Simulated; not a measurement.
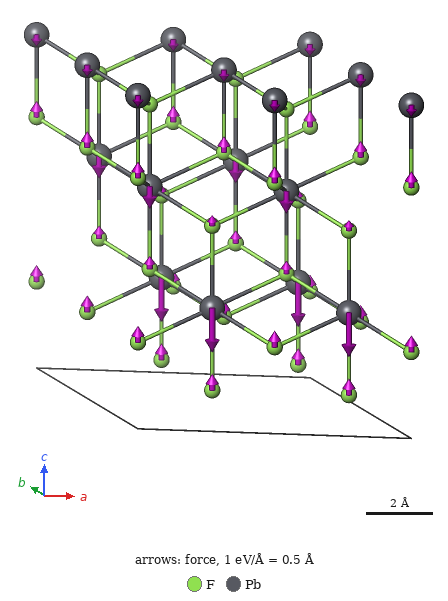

Starting geometry of a slab of composition PbF₂ (cut from the Fm-3m phase) with the computed forces as purple arrows. Style: ball-and-stick. Shown: the 2 × 2 repeat of the cell, outlined in the plane, without the vacuum, slightly off an axis.

The slab is the (1 1 1) face of PbF2.

Level of theory: DFT PBE, scalar-relativistic, plane waves, PAW.

Input file:
```yaml
crystal:
  lattice:
    - [4.2427419478, 0.0, 0.0]
    - [-2.1213709739, 3.6743223085, 0.0]
    - [0.0, 0.0, 24.5265068088]
  atoms:
    - { symbol: F, position: [0.6666666667, 0.3333333333, 0.3057916098] }
    - { symbol: F, position: [0.0, 0.0, 0.3764128426] }
    - { symbol: Pb, position: [0.6666666667, 0.3333333333, 0.411723459] }
    - { symbol: F, position: [0.3333333333, 0.6666666667, 0.4470340754] }
    - { symbol: F, position: [0.6666666667, 0.3333333333, 0.5176553082] }
    - { symbol: Pb, position: [0.3333333333, 0.6666666667, 0.5529659246] }
    - { symbol: F, position: [0.0, 0.0, 0.588276541] }
    - { symbol: F, position: [0.3333333333, 0.6666666667, 0.6588977738] }
    - { symbol: Pb, position: [0.0, 0.0, 0.6942083902] }
basis:
  ecutwfc: 420
kpoints:
  mp_grid: { grid: [9, 9, 1] }
hamiltonian:
  xc: pbe
scf:
  occupations: { method: gaussian, width: 0.05 }
output:
  forces: true
  eigenvalues: true
  write_density: true
  write_potential: true
  elf: true
  volumetric_format: npy
relax:
  adjacent_minimum: "off"
  f_tol: 0.02
  max_steps: 60
efield:
  axis: 3
  dipole_correction: true
  ramp_width: 0.04
```

Launched with:
```bash
dft run input.yaml --threads 2 --pin off --max-ram 5632MiB --backend cpu --events-out ev --progress --plain --runs-dir out
```

What follows when this structure is relaxed?

Answer. It isn't relaxed: the largest force vector, on Pb3, is 2.81 eV/Å. The final displacements follow the starting forces only in part (cosine between the two patterns 0.54). The atom that moves furthest relative to the layer's centre is F8 (1.23 Å along the normal (+c)). By element the largest moves are F 1.23 Å, Pb 1.20 Å. The cell doesn't change. Some distances before and after: Pb6–F8 2.598 → 4.317 Å, Pb3–F5 2.598 → 4.122 Å, Pb6–F7 2.598 → 3.215 Å, Pb3–F4 2.598 → 3.206 Å. The energy falls by 2.539 eV per cell of the calculation in 9 geometry steps. The largest force component goes from 2.8 to 0.015 eV/Å. The run may lie on a higher electronic state than the lowest, so the end point isn't shown to be the ground-state structure.

The PBE relaxation behind this (9 atoms in its input) took 3.2 min of wall time on 2 threads of Arm Neoverse V2, with a peak memory of 0.66 GiB. The host was shared with other jobs. The program was a development build.
